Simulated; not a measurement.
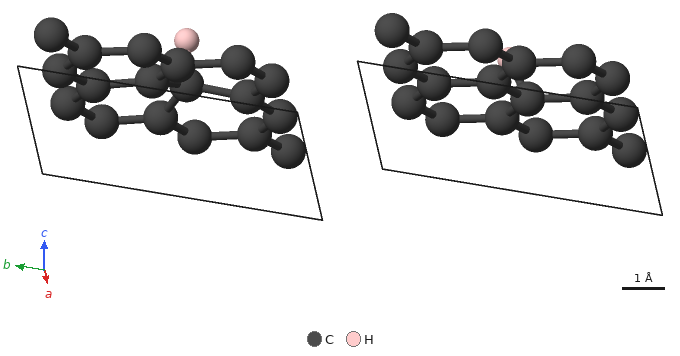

Two geometries of a slab of composition HC18, drawn at one scale. One is the start of a relaxation, the other its converged end. A ball-and-stick model of the cell of the calculation, outlined in the plane, without the vacuum (origin shifted), seen from a free direction.

Theory: DFT PBE, scalar-relativistic, plane waves, PAW. Set-up: plane-wave cutoff 420 eV; k-point mesh 2 × 2 × 1; occupations fermi dirac; smearing width 0.05 eV; collinear spin; atoms relaxed in a fixed cell; force threshold 0.03 eV/Å; at most 60 steps.

**Which of the two is the end point?**

The left one is the relaxed one. It is H on graphene monolayer, set down by a guess. The run was meant to prepare an end point of a later path (adatom hop) calculation, from a guessed geometry; whether the relaxed structure still is that end point isn't judged here. The energy falls by 0.908 eV per cell of the calculation in 7 geometry steps. Largest force component: 2.5 eV/Å at the start, 0.017 eV/Å at the end. The largest move relative to the structure's centre is that of the H atom, 0.62 Å at 40° to the normal (+c side). Largest moves by element: H 0.62 Å, C 0.36 Å. The cell doesn't change. Near-neighbour distances that change, for instance: C–C 1.424 → 1.496 Å, C–H 1.095 → 1.126 Å, C–C 1.424 → 1.407 Å, C–C 1.424 → 1.432 Å. Among the angles between lasting bonds that change: C–C–H 77.6° → 103.5°, C–C–H 80.2° → 103.5°, C–C–H 112.7° → 103.5°. The program noted that the starting moments weren't kept. The run took 83 s on 2 threads of Arm Neoverse V1, on a shared host, peak memory 0.88 GiB.

Limits of the set-up: the periodic images lie only 7.4 Å apart, so the values are limited by the cell's size.
